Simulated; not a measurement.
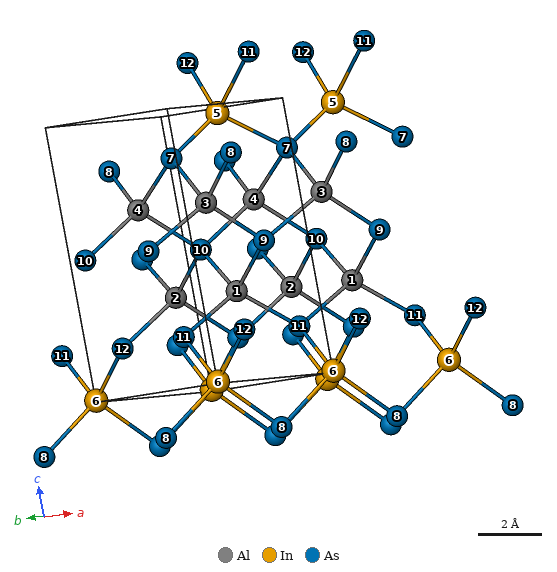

A crystal of Al₂InAs₃ (a generated structure, set up in P1) (coarse preliminary run), before the relaxation. The picture is a ball-and-stick view of the cell of the calculation, reduced to other axes, repeated 2 × 1 × 1 with one cell outlined, seen from a free direction. Lengths and directions refer to the drawn axes.

All numbers below come from DFT PBE, scalar-relativistic, plane waves, PAW.

The input:
```yaml
crystal:
  lattice:
    - [4.1341447877, -0.0868122878, 0.0388729577]
    - [0.1736245755, -8.2246691065, 0.0534471832]
    - [-2.1931930672, 2.1564363256, -8.8722382959]
  atoms:
    - { symbol: Al, position: [0.3366876482, 0.6592445233, 0.6671846945] }
    - { symbol: Al, position: [0.3109037934, 0.1784752647, 0.657203149] }
    - { symbol: Al, position: [0.6854106261, 0.8536776477, 0.3455536276] }
    - { symbol: Al, position: [0.6454601045, 0.3291484121, 0.3355829619] }
    - { symbol: In, position: [-0.0082404675, 0.4818612627, 0.0184199433] }
    - { symbol: In, position: [0.0009454064, -0.0023484719, -0.0062089377] }
    - { symbol: As, position: [0.612564559, 0.5437261259, 0.1669988215] }
    - { symbol: As, position: [0.6218026093, 0.0298015958, 0.1787763584] }
    - { symbol: As, position: [0.2445456648, 0.8825886323, 0.5009349814] }
    - { symbol: As, position: [0.226596318, 0.3793647551, 0.4988376599] }
    - { symbol: As, position: [0.896743094, 0.7210995864, 0.8153894937] }
    - { symbol: As, position: [0.9265806439, 0.193360666, 0.8213272464] }
basis:
  ecutwfc: 420
kpoints:
  mp_grid: { grid: [4, 2, 4] }
hamiltonian:
  xc: pbe
scf:
  occupations: { method: gaussian, width: 0.1 }
  lower_state_search: "off"
output:
  forces: true
  stress: true
  eigenvalues: true
relax:
  adjacent_minimum: "off"
  f_tol: 0.025
  max_steps: 60
  cell: { stress_tol: 0.25 }
```

Command:
```bash
dft run input.yaml --threads 1 --pin off --max-ram 2560MiB --backend cpu --events-out ev --progress --plain --runs-dir out
```

> What does the optimiser find from here?

Over 4 accepted moves (5 points after the start) the energy falls by 131 meV per atom. The largest force component goes from 3.2 to 0.0038 eV/Å. Pressure: 2.45 GPa at the start and 0.00 GPa at the end. At 1 point the geometry stayed and the basis and grid were re-selected for the new cell (energy shift of 0.1 meV per atom at most each time). The largest move relative to the cell is that of In5, 0.26 Å along [3 −2 2]. By element the largest moves are In 0.26 Å, As 0.21 Å, Al 0.16 Å. Cell: a 4.135 → 4.173 Å (+0.9 %), b 8.227 → 8.345 Å (+1.4 %), c 9.278 → 9.223 Å (−0.6 %), β 101.3° → 103.1°, γ 92.4° → 90.0°. Volume +1.3 %. Among the contacts that change: In5–As11 3.006 → 2.644 Å, In5–As7 2.310 → 2.644 Å, Al3–As7 2.676 → 2.490 Å, In6–As11 2.462 → 2.644 Å. Bond angles that change, for instance: Al4–As7–In5 96.9° → 109.6°, As7–In5–As11 101.4° → 112.2°, Al3–As8–In6 120.1° → 109.6°. The space group (tolerance 0.01 Å) goes from P1 (No. 1) to I-4m2 (No. 119). Cost: 110 s on 1 thread of Intel(R) Xeon(R) 6975P-C (Granite Rapids) (shared host), peak memory 0.74 GiB.

History of the run:

```json
{"step": "0", "E − E(0), meV/atom": "0.00", "largest force component, eV/Å": "3.2187", "pressure, GPa": "2.45", "volume, Å³/atom": "25.032", "note": ""}
{"step": "1", "E − E(0), meV/atom": "-117.35", "largest force component, eV/Å": "0.6142", "pressure, GPa": "0.64", "volume, Å³/atom": "25.134", "note": ""}
{"step": "2", "E − E(0), meV/atom": "-130.14", "largest force component, eV/Å": "0.0952", "pressure, GPa": "0.03", "volume, Å³/atom": "25.345", "note": ""}
{"step": "3", "E − E(0), meV/atom": "-130.37", "largest force component, eV/Å": "0.0455", "pressure, GPa": "-0.06", "volume, Å³/atom": "25.381", "note": ""}
{"step": "4", "E − E(0), meV/atom": "-130.49", "largest force component, eV/Å": "0.0038", "pressure, GPa": "0.00", "volume, Å³/atom": "25.358", "note": ""}
{"step": "5", "E − E(0), meV/atom": "-130.59", "largest force component, eV/Å": "0.0038", "pressure, GPa": "0.00", "volume, Å³/atom": "25.358", "note": "same geometry, new basis"}
```

The structure at the end:

```
Al In As
1.0
     4.17285   -0.00033   -0.00037
     0.00066   -8.34512   -0.00011
    -2.08711    2.08723   -8.73819
Al In As
4 2 6
Direct
  0.32918 0.66461 0.65841
  0.32924 0.16467 0.65846
  0.67083 0.83545 0.34159
  0.67064 0.33541 0.34153
  0.99978 0.49997 0.00004
  0.00018 0.99987 0.99995
  0.59288 0.54655 0.18600
  0.59315 0.04652 0.18595
  0.25010 0.87506 0.50003
  0.24993 0.37501 0.49996
  0.90703 0.70340 0.81401
  0.90706 0.20348 0.81406
```

The end point in the same view:

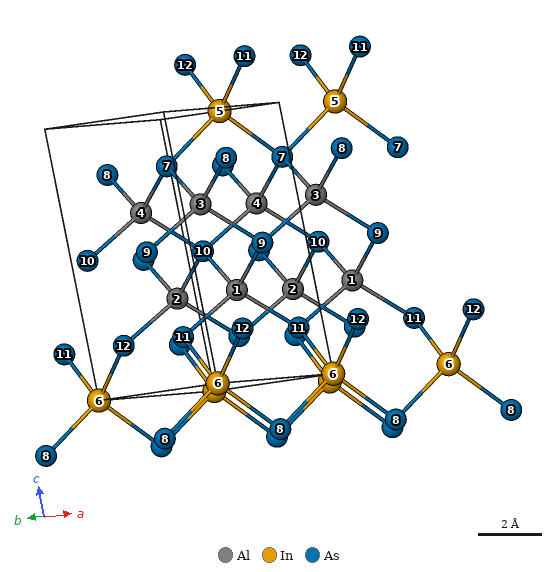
